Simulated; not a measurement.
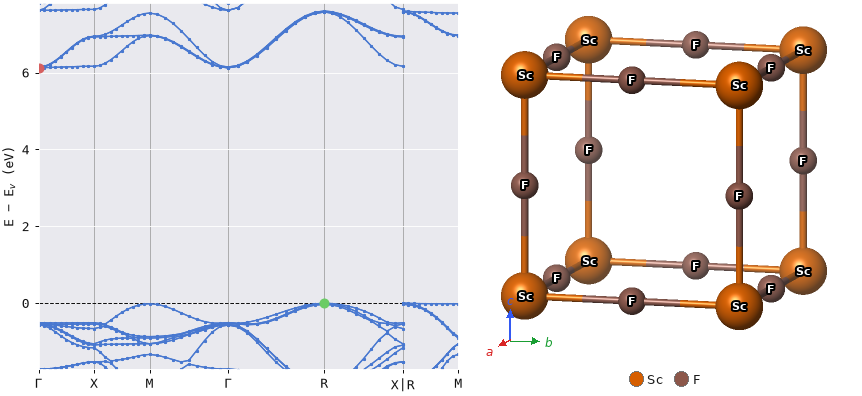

Describe the figure.

Band structure of ScF3, space group Pm-3m (No. 221), 4 atoms in the cell, ReO3 type, beside the structure. Computed with an electronic-structure code: DFT PBE, spin-orbit coupling, plane waves, PAW, 6×6×6 k mesh. Energies are counted from the top of the valence band.

The bands leave a gap. The gap along this path is 6.13 eV and indirect, from the valence-band top at R to the conduction-band bottom at Γ; the smallest direct gap is 6.63 eV, at Γ. The top valence band spans 0.5 eV and the lowest conduction band 1.5 eV. The direct gaps are 6.98 eV at M, 7.58 eV at R and 6.68 eV at X.

The run behind this (4 atoms in its input, 2 SCF iterations) took 34 s on 4 threads of Arm Neoverse N1, with a peak memory of 0.69 GiB. The host was shared, so the time is rough. The program was a development build.
